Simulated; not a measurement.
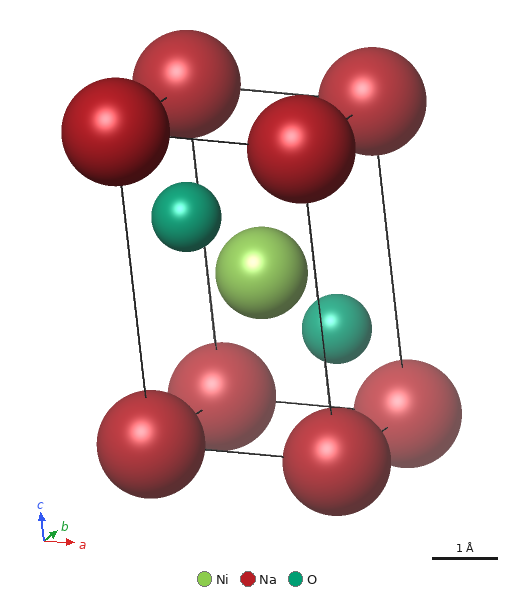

View slightly off an axis, drawn as a spheres-only model. The wireframe shows the simulation cell.

```yaml
crystal:
  lattice:
    - [1.47896, 2.56163, 0.00000]
    - [-1.47896, 2.56163, 0.00000]
    - [0.00000, -1.70775, 5.38747]
  atoms:
    - { symbol: Ni, position: [0.50000, 0.50000, 0.50000] }
    - { symbol: Na, position: [0.00000, 0.00000, 0.00000] }
    - { symbol: O, position: [0.23500, 0.23500, 0.70500] }
    - { symbol: O, position: [0.76500, 0.76500, 0.29500] }
```

Computational set-up: DFT, PAW plane waves, PBE0, wavefunction cutoff 420 eV, a 7×7×7 sampling of the Brillouin zone, Fermi-Dirac smearing of 0.1 eV, collinear spins. The state is ferromagnetic.

**State the Bader charges by element.**

Na +0.86 e; Ni +1.40 e; O -1.13 e.

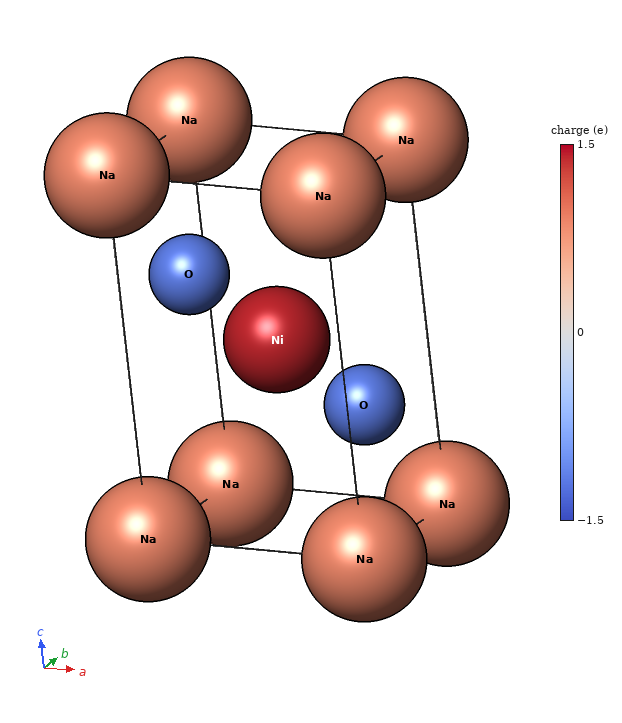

The atoms coloured by those charges.

Provenance: a generated cell, made by putting these elements into a known structure type (the compound may or may not exist in this form); not relaxed. The program was used for an electronic-structure calculation on it.

At this level of theory the cell isn't at rest (stretched, at -7 GPa and force components up to 1.3 eV/Å), so its distances can differ from those at equilibrium, the more so the softer the solid, and its magnetic state may change on relaxation.

The run behind this (4 atoms in its input) took 2.1 min on 2 threads of Intel Xeon Platinum 8488C (Sapphire Rapids). The command was `dft run input.yaml --threads 2 --pin off --max-ram 5120MiB --backend cpu --events-out ev --progress --plain --runs-dir out`. The host was shared with other jobs. The program was a development build.
